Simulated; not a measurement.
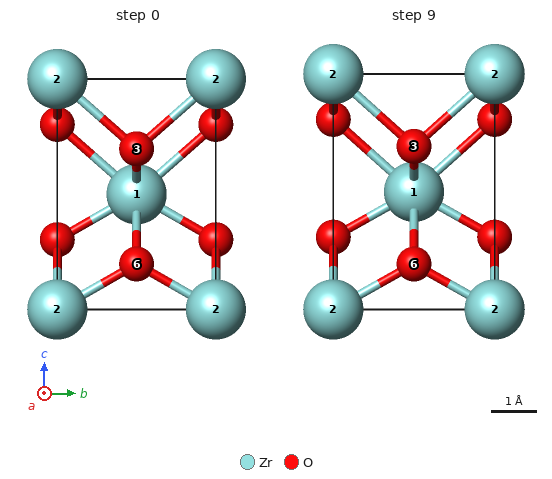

The structure of a crystal of ZrO$_{2}$ (built on the tetragonal host type) before (left) and after (right) a relaxation, at one scale.

The picture is a ball-and-stick view of the cell of the calculation, seen along the a axis.

Method: DFT, PBE, plane waves, PAW.

Input
```yaml
crystal:
  lattice:
    - [3.55801933, 0.0, 0.0]
    - [0.0, 3.55801933, 0.0]
    - [0.0, 0.0, 5.17186121]
  atoms:
    - { symbol: Zr, position: [0.5, 0.5, 0.5] }
    - { symbol: Zr, position: [0.0, 0.0, 0.0] }
    - { symbol: O, position: [0.0, 0.5, 0.69720788] }
    - { symbol: O, position: [0.5, 0.0, 0.80279212] }
    - { symbol: O, position: [0.5, 0.0, 0.30279212] }
    - { symbol: O, position: [0.0, 0.5, 0.19720788] }
kpoints:
  mp_grid: { grid: [6, 6, 4] }
hamiltonian:
  xc: pbe
scf:
  occupations: { method: fermi_dirac, width: 0.02 }
relax:
  f_tol: 0.005
  cell: {}
```

Run as
```bash
dft run input.yaml --threads 2 --pin off --max-ram 29491MiB --backend cpu --events-out ev --progress --plain --runs-dir out
```

What changed between the two?

Answer. The largest moves relative to the cell, 0.024 Å, are those of O3, O4, O5 and O6. O4 goes along +c. Zr stays in place. The volume changes by +5.8 %, with a = b 3.558 → 3.621 Å (+1.8 %), c 5.172 → 5.283 Å (+2.1 %). Some distances before and after: Zr1–O4 2.370 → 2.432 Å, Zr1–O3 2.051 → 2.077 Å. The space group stays P4_2/nmc (No. 137). After 6 accepted moves (9 points after the start) the energy has fallen by 22.6 meV per atom. The largest force component goes from 0.2 to under 0.0001 eV/Å. Pressure: 12.90 GPa at the start and 0.00 GPa at the end. At 3 points the geometry stayed and the basis and grid were re-selected for the new cell (energy shift of 3.8 meV per atom at most each time). The run took 11 s on 2 threads of AMD EPYC 7R13 Processor (Zen 3), with other jobs on the host, peak memory 0.51 GiB.
